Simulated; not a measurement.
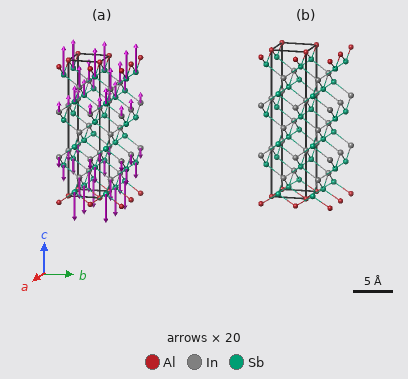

The structure of solid AlIn5Sb6 (a generated structure, set up in P-4m2) (coarse preliminary run) before (left) and after (right) a relaxation, at one scale. The purple arrows give the displacements (the part carried along by the change of the cell is left out), 20 times their true length.

Style: ball-and-stick. Shown: the cell of the calculation, repeated 2 × 2 × 1 with one cell outlined, slightly off an axis.

Level of theory: DFT PBE, scalar-relativistic, plane waves, PAW. Set-up: plane-wave cutoff 420 eV; k-point mesh 4 × 4 × 1; occupations gaussian; smearing width 0.1 eV; no spin polarisation; cell and atoms relaxed; force threshold 0.04 eV/Å; at most 70 steps.

Summarise the run.

The largest moves relative to the cell, 0.19 Å, are those of Sb atoms. Largest moves by element: Sb 0.19 Å, In 0.14 Å. Al stays in place. Cell: a = b 4.241 → 4.677 Å (+10.3 %), c 17.995 → 19.444 Å (+8.1 %). Volume +31.4 %. Near-neighbour distances that change, for instance: In–Sb 2.597 → 2.865 Å, Al–Sb 2.597 → 2.740 Å. Bond angles that change, for instance: Sb–Al–Sb 109.5° → 117.2°, Al–Sb–Al 109.5° → 117.2°, Sb–Al–Sb 109.5° → 105.8°. The space group stays P-4m2 (No. 115). The energy falls by 437 meV per atom in 4 accepted moves (5 points after the start). Largest force component: 1.7 eV/Å at the start, 0.026 eV/Å at the end. The pressure goes from 20.46 to 0.12 GPa. At 1 point the geometry stayed and the basis and grid were re-selected for the new cell (energy shift of 3.7 meV per atom at most each time). The run took 3 min on 1 thread of Intel(R) Xeon(R) Processor @ 2.50GHz (Skylake/Cascade Lake) (shared host), peak memory 0.73 GiB.

Limits of the set-up: the k-point mesh may be coarse for a cell with partly filled bands.
